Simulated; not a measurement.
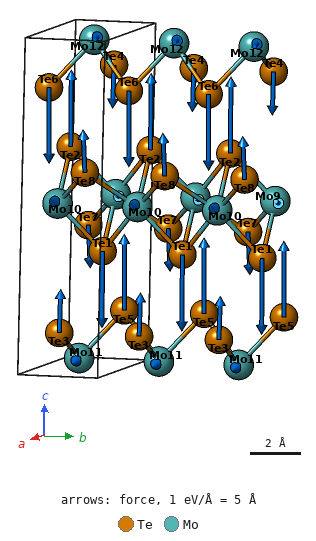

Starting geometry of a crystal of Te2Mo (a generated structure, set up in P2_1/m) with the computed forces as blue arrows. The picture is a ball-and-stick view of the cell of the calculation, repeated 1 × 3 × 1 with one cell outlined, seen slightly off an axis.

Method: DFT, PBE, plane-wave PAW, default files, scalar-relativistic, frozen cores. Settings: plane-wave cutoff 420 eV; k-point mesh 7 × 13 × 4; occupations fermi dirac; smearing width 0.05 eV; no spin polarisation; potentials kind: paw, frozen_core: stored; atoms relaxed in a fixed cell; force threshold 0.02 eV/Å; at most 60 steps.

What follows when this structure is relaxed?

Answer. It isn't relaxed: the largest force vector, on Te atoms, is 0.63 eV/Å. The atoms end up moving mostly along the starting forces (cosine between the two patterns 0.96). The largest moves, 0.040 Å, are those of Te1, Te2, Te5 and Te6. Te6 goes along −c. Largest moves by element: Te 0.040 Å, Mo 0.003 Å. The lattice vectors keep their values. Near-neighbour distances that change, for instance: Te1–Mo9 2.679 → 2.711 Å, Te5–Mo12 2.674 → 2.706 Å, Te1–Mo10 2.669 → 2.698 Å, Te3–Mo12 2.766 → 2.785 Å. The space group stays P2_1/m (No. 11). The energy falls by 74.4 meV per cell of the calculation in 2 accepted moves (3 points after the start). The largest force component goes from 0.63 to 0.0074 eV/Å. The line search rejected the trial step at point 1 of the run, counted from 0.

Timing: the run behind this (12 atoms in its input) needed 2.5 min of wall time on 4 threads of Intel Xeon 6975P-C (Granite Rapids), with a peak memory of 2.9 GiB. Launch command: `dft run input.yaml --threads 4 --pin off --max-ram 8192MiB --backend cpu --events-out ev --progress --plain --runs-dir out`. The host was shared with other jobs. The program was a development build.
